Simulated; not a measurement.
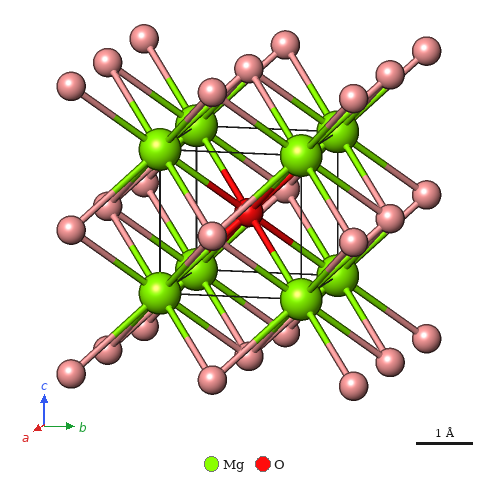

Crystal structure, ball-and-stick style, seen slightly off an axis. The lines enclose the conventional unit cell; boundary atoms appear with their images. Bonds that leave the box are completed with the atoms at their other ends, in fainter colours.

MgO, space group Pm-3m (No. 221), a = 2.62 Å, b = 2.62 Å, c = 2.62 Å, α = 90.00°, β = 90.00°, γ = 90.00°.

Results below were computed with G0W0 on HSE06, plane waves, PAW; the settings were wavefunction cutoff 420 eV, a 6×6×6 mesh of k-points, no spin polarisation.

**Is the electronic structure metallic or gapped?**

An insulator with a GW gap of 5.27 eV on the k-mesh; by the Kohn–Sham levels that the GW step starts from, with a gap of 4.20 eV, indirect; the smallest direct gap is 5.29 eV.

Starting structure: a structure type filled with these elements by a generator (whether the compound takes this form wasn't checked). Earlier steps of the study may have refined or changed the cell and positions. A calculation with the program used it as input.

Run time: the run behind this (2 atoms in its input) took 24 s of wall time on 2 threads (processor not recorded). Launch command: `dft run input.yaml --threads 2 --pin off --max-ram 3686MiB --backend cpu --events-out ev --progress --plain --runs-dir out`. The program was a development build.
